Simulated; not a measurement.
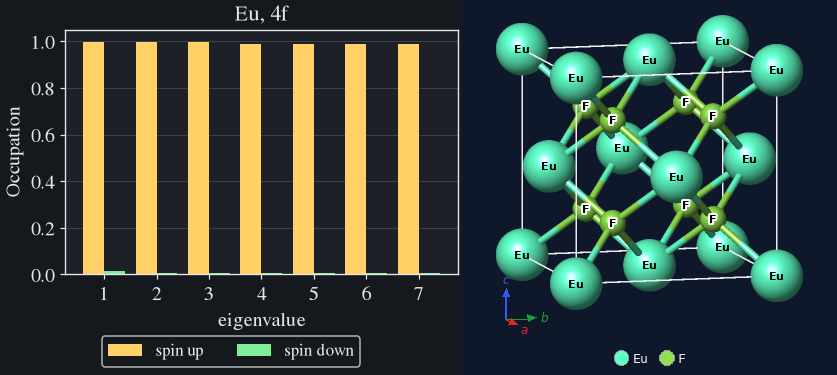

Describe the figure.

Eigenvalues of the local occupation matrix of the f shell (Löwdin-orthogonalised atomic projectors). The structure is drawn too. System: EuF2, space group Fm-3m, 3 atoms in the cell, fluorite type. DFT PBEsol, scalar-relativistic, plane waves, PAW, spin-polarised, 6×6×6 k mesh, 420 eV cutoff.

Counting eigenvalues over 0.6 as filled, Eu has 7 filled f states (f⁷), 7 up and 0 down; the eigenvalues sum to 7.0.

Start of the run: total moment held at first, then free. Such runs often end in metastable states, so this need not be the lowest one. Spin-orbit coupling is left out, which matters for Eu.

The run behind this (3 atoms in its input) took 4.7 s of wall time on 2 threads of Arm Neoverse V1, with a peak memory of 0.32 GiB. The host was shared, so the time is rough. The program was a development build.
